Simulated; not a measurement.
System: Bi₂Te₂Se.

Computed with an electronic-structure code: relaxed lattice of one prototype by several density functionals, zero stress, symmetry kept, spin-unpolarised plane waves. All runs: no spin-orbit coupling.

prototype tetradymite; atoms in cell 5; periodic directions 3.

Describe the result: the volume per atom by functional. The cases: PBE-D4; r2SCAN+rVV10; PBE-D3(BJ).

PBE-D4 gives 31.691 Å³, PBE-D3(BJ) 31.723 Å³ and r2SCAN+rVV10 32.951 Å³.

| functional | volume per atom (Å³) | lattice constant a (Å) | lattice constant c (Å) |
| --- | --- | --- | --- |
| PBE-D4 | 31.691 | 4.296 | 29.735 |
| r2SCAN+rVV10 | 32.951 | 4.303 | 30.820 |
| PBE-D3(BJ) | 31.723 | 4.298 | 29.744 |

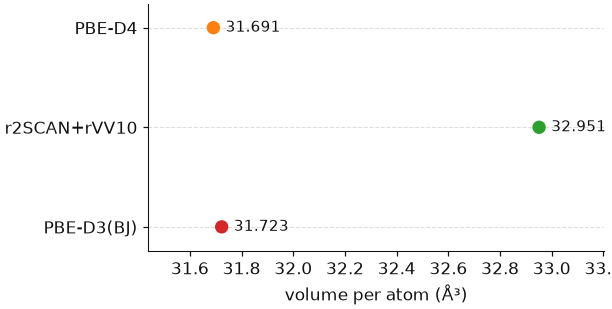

Cost: 3 timed runs behind this (inputs of 5 atoms) took 12 to 59 s of wall time each, on 4 threads of Arm Neoverse V2. The hosts were shared, so the times are rough. The program was a development build.
